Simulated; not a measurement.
System: antifluorite-type Na2S, space group Fm-3m, 3 atoms in the primitive cell, relaxed with r2SCAN; unstrained, cubic a = 6.511 Å. The cell is sheared in the xy plane (engineering strain), and the atoms are relaxed again with r2SCAN. Points keep the names of the unstrained cell; those that the strain makes unlike carry their directions on the cubic axes x, y, z. r2SCAN, built-in PAW set, no spin polarisation, no spin-orbit coupling, 8×8×8 k mesh, 500 eV cutoff, fixed occupations.

At 0 % the lowest conduction levels at the points plotted lie 3.09 eV (Γ), 4.20 eV (X [001]), 4.20 eV (X [100]/[010]), 5.54 eV (L [1−1−1]/[1−11]) and 5.54 eV (L [11−1]/[111]) above the valence top at Γ.

How does each level move from −4.59 % to +3.77 %?

Γ goes from 3.01 through a maximum of 3.09 eV near 0 % to 3.03 eV, X [001] goes from 4.12 through a maximum of 4.20 eV near 0 % to 4.14 eV, X [100]/[010] goes from 4.13 through a maximum of 4.20 eV near 0 % to 4.15 eV, L [1−1−1]/[1−11] goes from 5.50 through a maximum of 5.54 eV near 0 % to 5.45 eV and L [11−1]/[111] goes from 5.43 through a maximum of 5.54 eV near 0 % to 5.51 eV. Unstrained, the L points are equivalent. At −4.59 % the lowest conduction level is 5.43 eV at L [11−1]/[111] and 5.50 eV at L [1−1−1]/[1−11] above the valence top, a splitting of 0.07 eV, or 14 meV for each 1 % of strain on average. The lowest is the one at Γ, over the whole range, so among these points the gap stays direct.

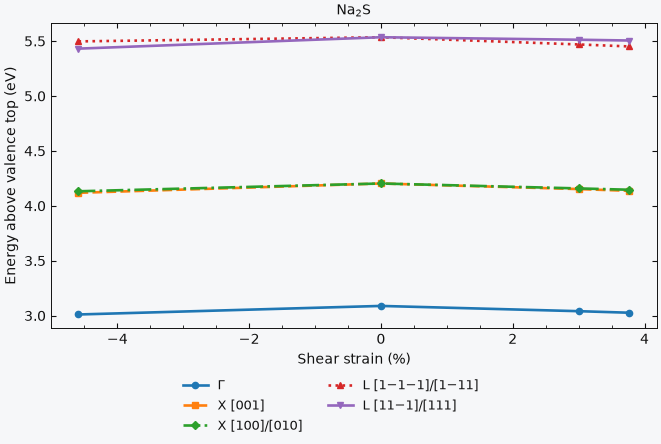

Lowest conduction level at each named k point, counted from the valence-band top at Γ.

```
 strain  Γ (eV)  X [001] (eV)  X [100]/[010] (eV)  L [1−1−1]/[1−11] (eV)  L [11−1]/[111] (eV)
−4.59 %    3.01          4.12                4.13                   5.50                 5.43
    0 %    3.09          4.20                4.20                   5.54                 5.54
   +3 %    3.04          4.15                4.16                   5.47                 5.51
+3.77 %    3.03          4.14                4.15                   5.45                 5.51
```

The strain splits the threefold valence top at Γ, and levels count from its highest part. The PAW data sets were made with another functional. LDA, GGA and most meta-GGA functionals understate gaps. The cell was built by a generator and needn't be a form met in nature.

Time and hardware: 4 timed runs behind this (r2SCAN single point; inputs of 3 atoms) took 3.9 to 11 s of wall time each, on 2 to 4 threads (processor not recorded). The program was a development build.
